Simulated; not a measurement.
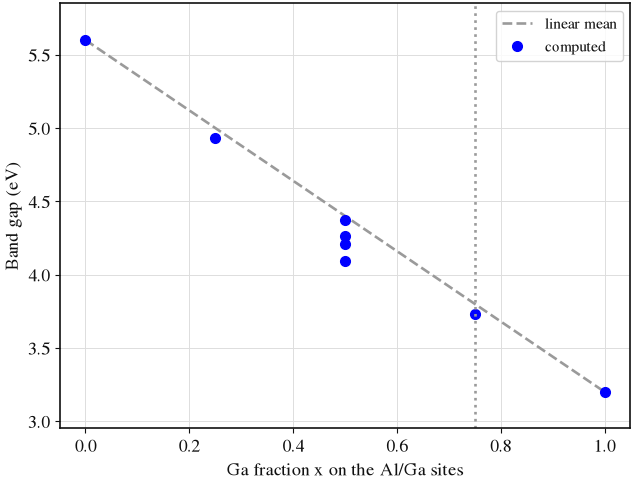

Band gap against composition for ordered alloys between AlN (x = 0) and GaN (x = 1) on the wurtzite lattice, each cell relaxed with r2SCAN. Gaps are the smallest over the k points computed, and direct or indirect in the zone of each ordered cell. HSE06, built-in PAW set, no spin polarisation, no spin-orbit coupling.

| cell | x | atoms | space group | volume (Å³/atom) | gap (eV) | kind |
| --- | --- | --- | --- | --- | --- | --- |
| AlN | 0.00 | 4 | P6_3mc | 10.40 | 5.60 | direct |
| Al3GaN4 | 0.25 | 8 | Pm | 10.65 | 4.93 | direct |
| AlGaN2 | 0.50 | 4 | P3m1 | 10.90 | 4.21 | direct |
| AlGaN2 | 0.50 | 8 | Pmc2_1 | 10.89 | 4.37 | direct |
| AlGaN2 | 0.50 | 8 | P3m1 | 10.89 | 4.09 | direct |
| AlGaN2 | 0.50 | 8 | Pmn2_1 | 10.89 | 4.26 | direct |
| AlGa3N4 | 0.75 | 8 | Cm | 11.13 | 3.73 | direct |
| GaN | 1.00 | 4 | P6_3mc | 11.37 | 3.20 | direct |

### Estimate the gap of AlGa3N4 (x = 0.75, 8 atoms, space group Pm).

The linear mean of the end compounds is 3.80 eV; the mean bowing of the other cells, 0.6 eV, turns it into 3.69 eV. The run gives 3.73 eV (direct), 0.07 eV under the mean: a bowing parameter b = (mean − gap)/[x(1 − x)] of 0.4 eV.

The end compounds differ by 3.0 % in lattice parameter (cube root of the volume). Small ordered cells aren't random alloys; their gaps depend on the ordering. The PAW data sets were made with another functional. Al3GaN4, AlGaN2 and AlGa3N4: the cell was built by a generator and needn't be a form met in nature. AlGaN2, AlGa3N4 and GaN: the k mesh is thin for exact exchange. AlGa3N4: the k mesh is coarse, so the values aren't converged, least of all with exact exchange.

Timing: 9 timed runs behind this (HSE06 single point; inputs of 4 to 8 atoms) took 28 s to 3.2 min of wall time each (median 99 s), on 2 to 4 threads of various AMD EPYC, Arm Neoverse and Intel Xeon processors, plus one NVIDIA H100 GPU for 2 of the runs. Launch command of the longest: `dft run input.yaml --threads 4 --pin off --max-ram 6451MiB --backend cpu --events-out ev --progress --plain --runs-dir out`. The hosts were shared, so the times are rough. The program was a development build.
